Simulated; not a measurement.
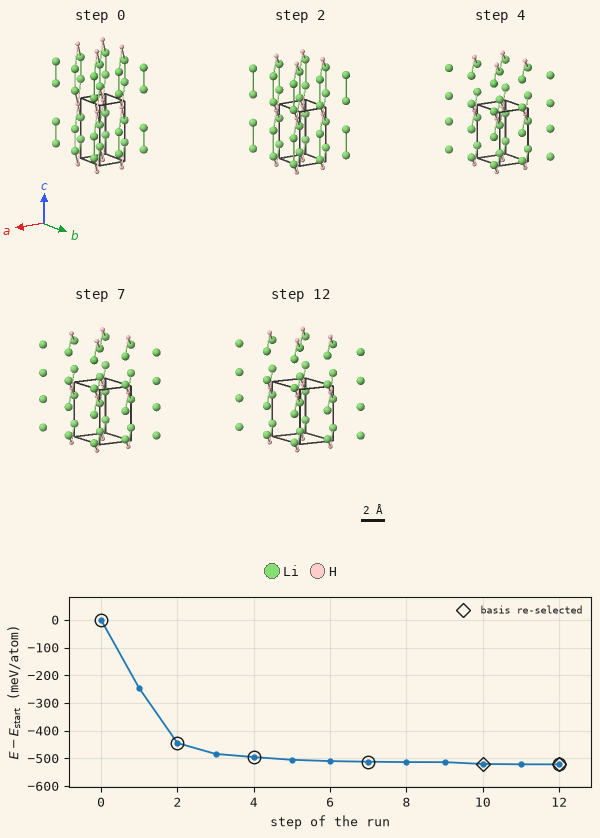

Frames of a relaxation of solid Li$_{2}$H (a generated structure, set up in Cmmm) (coarse preliminary run), marked on the history of the run. A ball-and-stick model of the cell of the calculation, repeated 2 × 2 × 2 with one cell outlined, seen from a free direction.

All numbers below come from DFT PBE, scalar-relativistic, plane waves, PAW. (plane-wave cutoff 420 eV; k-point mesh 8 × 8 × 4; occupations gaussian; smearing width 0.1 eV; no spin polarisation; cell and atoms relaxed; force threshold 0.04 eV/Å; at most 70 steps)

Describe the path.

Answer. After 10 accepted moves (12 points after the start) the energy has fallen by 522 meV per atom. The largest force component goes from 2 to 0.019 eV/Å. Pressure: 4.15 GPa at the start and 0.18 GPa at the end. The SCF was repeated twice at an unchanged geometry on a basis and grid sized afresh for the cell, which shifted the energy by 6.6 meV per atom at most. The largest moves relative to the cell, 0.43 Å, are those of Li atoms. H stays in place. Cell: a = b 2.438 → 3.075 Å (+26.1 %), c 5.825 → 5.306 Å (−8.9 %), γ 110.0° → 127.7°. Volume +21.9 %. Among the contacts that change: Li–Li 3.708 → 2.522 Å, Li–Li 2.117 → 2.783 Å, Li–Li 2.438 → 3.075 Å, H–Li 2.323 → 1.851 Å. Near contacts open: Li–Li (2.12 → 2.78 Å). The space group stays Cmmm (No. 65). Cost: 6.8 s on 1 thread of AMD EPYC 9R45 96-Core Processor (Zen 5), on a shared host, peak memory 0.36 GiB. Energy changes below include the shifts from bases selected anew. From step 0 to 2: Li atoms move most (0.30 Å), volume −0.7 %, energy −445 meV per atom. From step 2 to 4: Li atoms move most (0.11 Å), volume +5.0 %, energy −50.7 meV per atom. From step 4 to 7: volume +11.8 %, energy −16.7 meV per atom. From step 7 to 12: Li atoms move most (0.02 Å), volume +4.6 %, energy −9.5 meV per atom.

```json
{"step": "0", "E − E(0), meV/atom": "0.00", "largest force component, eV/Å": "2.0048", "pressure, GPa": "4.15", "volume, Å³/atom": "10.852", "note": ""}
{"step": "1", "E − E(0), meV/atom": "-247.11", "largest force component, eV/Å": "1.6762", "pressure, GPa": "2.41", "volume, Å³/atom": "10.874", "note": ""}
{"step": "2", "E − E(0), meV/atom": "-444.71", "largest force component, eV/Å": "0.7375", "pressure, GPa": "2.07", "volume, Å³/atom": "10.774", "note": ""}
{"step": "3", "E − E(0), meV/atom": "-483.92", "largest force component, eV/Å": "0.1507", "pressure, GPa": "2.44", "volume, Å³/atom": "10.933", "note": ""}
{"step": "4", "E − E(0), meV/atom": "-495.36", "largest force component, eV/Å": "0.1030", "pressure, GPa": "1.94", "volume, Å³/atom": "11.311", "note": ""}
{"step": "5", "E − E(0), meV/atom": "-505.12", "largest force component, eV/Å": "0.0143", "pressure, GPa": "1.15", "volume, Å³/atom": "11.741", "note": ""}
{"step": "6", "E − E(0), meV/atom": "-509.88", "largest force component, eV/Å": "0.0005", "pressure, GPa": "0.59", "volume, Å³/atom": "12.204", "note": ""}
{"step": "7", "E − E(0), meV/atom": "-512.10", "largest force component, eV/Å": "0.0240", "pressure, GPa": "-0.04", "volume, Å³/atom": "12.644", "note": ""}
{"step": "8", "E − E(0), meV/atom": "-513.47", "largest force component, eV/Å": "0.0121", "pressure, GPa": "-0.14", "volume, Å³/atom": "12.909", "note": ""}
{"step": "9", "E − E(0), meV/atom": "-513.60", "largest force component, eV/Å": "0.0055", "pressure, GPa": "0.06", "volume, Å³/atom": "12.786", "note": ""}
{"step": "10", "E − E(0), meV/atom": "-520.23", "largest force component, eV/Å": "0.0044", "pressure, GPa": "0.45", "volume, Å³/atom": "12.786", "note": "same geometry, new basis"}
{"step": "11", "E − E(0), meV/atom": "-521.44", "largest force component, eV/Å": "0.0194", "pressure, GPa": "0.18", "volume, Å³/atom": "13.226", "note": ""}
{"step": "12", "E − E(0), meV/atom": "-521.59", "largest force component, eV/Å": "0.0194", "pressure, GPa": "0.18", "volume, Å³/atom": "13.226", "note": "same geometry, new basis"}
```
